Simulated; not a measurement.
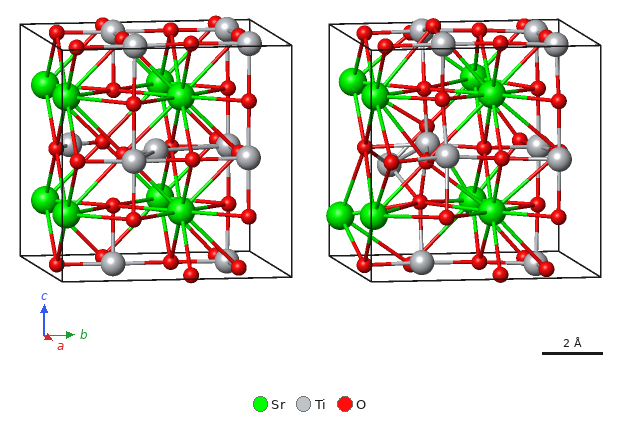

Two geometries of a defect cell of composition Sr₈Ti₉O₂₄, drawn at one scale. One is the start of a relaxation, the other its converged end. A ball-and-stick model of the cell of the calculation (origin shifted), seen slightly off an axis.

Method: DFT, PBEsol, PAW, plane waves. (plane-wave cutoff 420 eV; k-point mesh 1 × 1 × 1; mesh shifted by (0.25, 0.25, 0.25); no spin polarisation; atoms relaxed in a fixed cell; force threshold 0.03 eV/Å; at most 80 steps)

> Which geometry has the lower energy?

The right one is the relaxed one. After 23 accepted moves (27 points after the start) the energy has fallen by 29.983 eV per cell of the calculation. The largest force component goes from 25 to 0.023 eV/Å. The line search rejected the trial steps at points 14, 18, 22, 26 of the run, counted from 0. The largest move is that of a Ti atom, 1.53 Å along [−1 −1 0]. By element the largest moves are Ti 1.53 Å, O 0.72 Å, Sr 0.70 Å. The cell stays as it was. Some distances before and after: O–Ti 3.501 → 2.017 Å, O–Sr 2.738 → 4.156 Å, Sr–Ti 4.866 → 3.528 Å, O–Ti 3.430 → 2.133 Å. New near contacts form: O–Ti (2.59 → 1.90 Å), O–Ti (2.61 → 2.00 Å), O–Ti (2.62 → 2.11 Å), O–Ti (2.73 → 2.02 Å). Near contacts open: O–Sr (2.74 → 4.16 Å). Bond angles that change, for instance: O–Ti–O 150.2° → 94.7°, O–Ti–O 149.0° → 96.8°, Sr–O–Ti 127.2° → 179.0°.

Limits of the set-up: the periodic images lie only 7.8 Å apart, so the values are limited by the cell's size.

A run of the PBEsol relaxation behind this (41 atoms in its input) took 3.3 min on 8 threads of Arm Neoverse N1. The command was `dft run in.yaml --threads 8 --pin off --max-ram 13300MiB --runs-dir r --events-out ev --progress --plain`. The host was shared, so the time is rough. The program was a development build.
